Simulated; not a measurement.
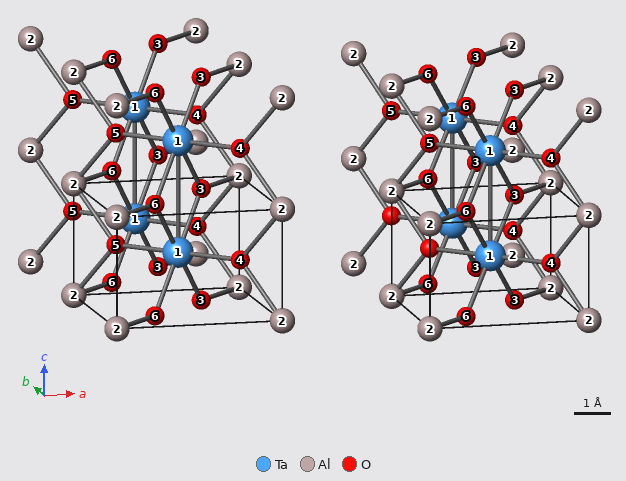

Two geometries of a crystal of TaAlO4 (built on the AlSbO4-65 type type), drawn at one scale. One is the start of a relaxation, the other its converged end. A ball-and-stick model of the cell of the calculation, repeated 1 × 2 × 2 with one cell outlined, seen slightly off an axis.

The calculation used DFT, PBEsol, plane waves, PAW. Set-up: plane-wave cutoff 420 eV; k-point mesh 4 × 4 × 6; occupations fermi dirac; smearing width 0.03 eV; no spin polarisation; cell and atoms relaxed; force threshold 0.01 eV/Å; at most 120 steps.

**Which of the two is the end point?**

The right one is the relaxed one. Over 8 accepted moves (10 points after the start) the energy falls by 0.923 eV per cell of the calculation. The largest force component goes from 1.1 to 0.00059 eV/Å. Pressure: −21.29 GPa at the start and −0.02 GPa at the end. At 2 points the geometry stayed and the basis and grid were re-selected for the new cell (energy shift of 19.7 meV per cell of the calculation at most each time). The largest moves relative to the cell, 0.076 Å, are those of O3 and O6. O6 goes along [−1 −1 0]. Al and Ta stay in place. The drawn cell changes as follows: a = b 4.723 → 4.562 Å (−3.4 %), c 3.164 → 2.981 Å (−5.8 %), γ 91.4° → 88.8°; the volume changes by −12.1 %. Among the contacts that change: Ta1–Ta1 3.164 → 2.981 Å, Al2–O4 2.090 → 1.929 Å, Al2–O3 2.051 → 1.949 Å, Ta1–O4 2.015 → 1.968 Å. Among the angles between lasting bonds that change: Ta1–O3–Ta1 103.4° → 97.4°, Ta1–O3–Al2 128.3° → 131.3°, O4–Al2–O5 81.6° → 78.8°. The space group stays Cmmm (No. 65).

Timing: the PBEsol relaxation behind this (6 atoms in its input) needed 10 s on 2 threads of AMD EPYC 7R13 (Zen 3), with a peak memory of 0.58 GiB. Command: `dft run input.yaml --threads 2 --pin off --max-ram 20275MiB --backend cpu --events-out ev --progress --plain --runs-dir out`. The host was shared with other jobs. The program was a development build.
